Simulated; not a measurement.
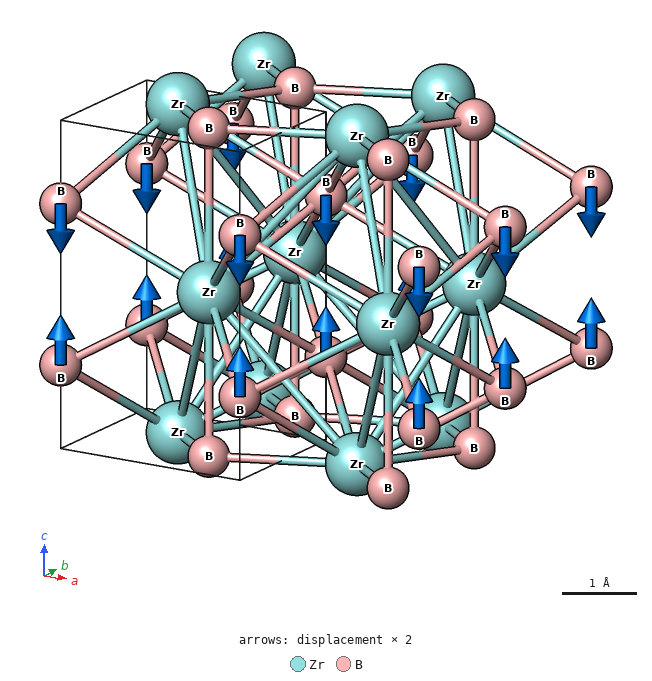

A relaxation of a crystal of Zr₂B₃ (a generated structure, set up in P-6m2) (coarse preliminary run). The starting structure is drawn; blue arrows show the displacements (the part carried along by the change of the cell is left out), 2 times their true length.

Style: ball-and-stick. Shown: the cell of the calculation, repeated 2 × 2 × 1 with one cell outlined, slightly off an axis.

Theory: DFT PBE, scalar-relativistic, plane waves, PAW. Settings: plane-wave cutoff 420 eV; k-point mesh 6 × 6 × 4; occupations gaussian; smearing width 0.1 eV; no spin polarisation; cell and atoms relaxed; force threshold 0.04 eV/Å; at most 70 steps.

**Which element moves most?**

Boron: up to 0.35 Å, against 0.00 Å for zirconium.

**What did the optimiser do to the structure, and how much energy did it gain?**

The energy falls by 386 meV per atom in 6 accepted moves (9 points after the start). Largest force component: 1.2 eV/Å at the start, 0.00044 eV/Å at the end. The pressure goes from 40.31 to 0.01 GPa. The line search rejected the trial step at point 4 of the run, counted from 0. At 2 points the geometry stayed and the basis and grid were re-selected for the new cell (energy shift of 4.2 meV per atom at most each time). The largest moves relative to the cell, 0.35 Å, are those of B atoms. Zr stays in place. Cell: a = b 3.695 → 3.903 Å (+5.6 %), c 4.538 → 4.979 Å (+9.7 %). Volume +22.4 %. Some distances before and after: B–B 2.311 → 3.243 Å, B–B 2.227 → 1.736 Å, B–Zr 2.426 → 2.776 Å, Zr–Zr 3.114 → 3.358 Å. Bond angles that change, for instance: Zr–B–Zr 179.1° → 165.3°, Zr–B–Zr 99.2° → 89.3°, Zr–B–Zr 100.3° → 107.8°. The space group stays P-6m2 (No. 187). Cost: 31 s on 1 thread of Intel(R) Xeon(R) Processor @ 2.70GHz, with other jobs on the host, peak memory 0.38 GiB.
